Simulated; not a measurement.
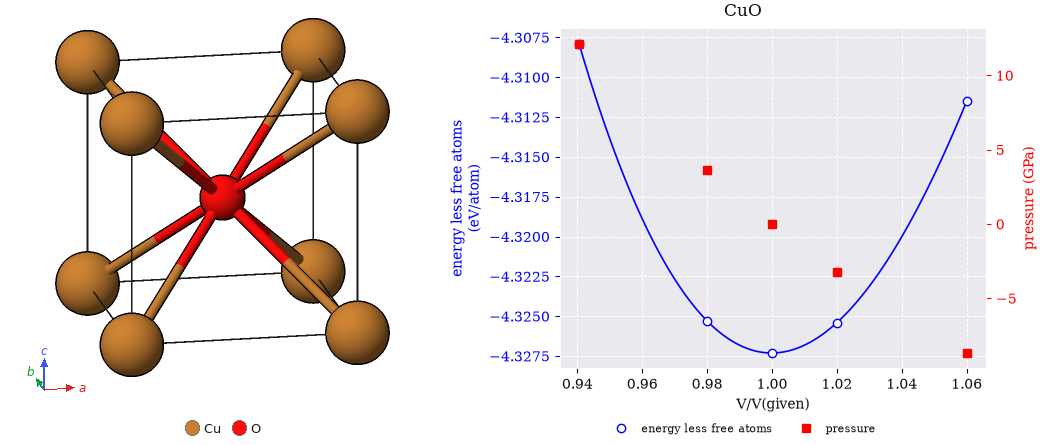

The plot gives the computed energy less free atoms and pressure against V/V(given) for CuO, space group Pm-3m (No. 221) (cell built by us, not taken from a database). The conventional cell is drawn beside the plot.

Cell as given: a = 2.637 Å, b = 2.637 Å, c = 2.637 Å, α = 90.00°, β = 90.00°, γ = 90.00°; 2 atoms.

Computed with an electronic-structure code: periodic Kohn-Sham DFT of a crystal at fixed atoms, scaled to the stated factor times the given cell; pressure positive in compression, energy less spherical unpolarised free atoms. Level: PBE.

method all-electron LAPW; relativity scalar; k mesh 12×12×12; occupations Fermi–Dirac; smearing width 0.08 eV; basis error target 0.25 (meV/atom); nucleus Gaussian.

V(given) is 9.17 Å³/atom.

> Give the fitted equation-of-state parameters.

A third-order Birch–Murnaghan fit gives V0 = 9.17 Å³/atom, B0 = 171 GPa and B′ = 4.8.

> What does the pressure do across the range?

It falls from 12.1 GPa at V/V(given) 0.941 to −8.7 GPa at 1.060, and changes sign near 1.000.

Time and hardware: 5 timed runs behind this (inputs of 2 atoms) took 15 to 21 s of wall time each (median 17 s), on one thread of Arm Neoverse V2. Launch command: `dft run input.yaml --threads 1 --pin off --max-ram 2048MiB --backend cpu --events-out ev --progress --plain --runs-dir out`. The hosts were shared, and the program was a development build.
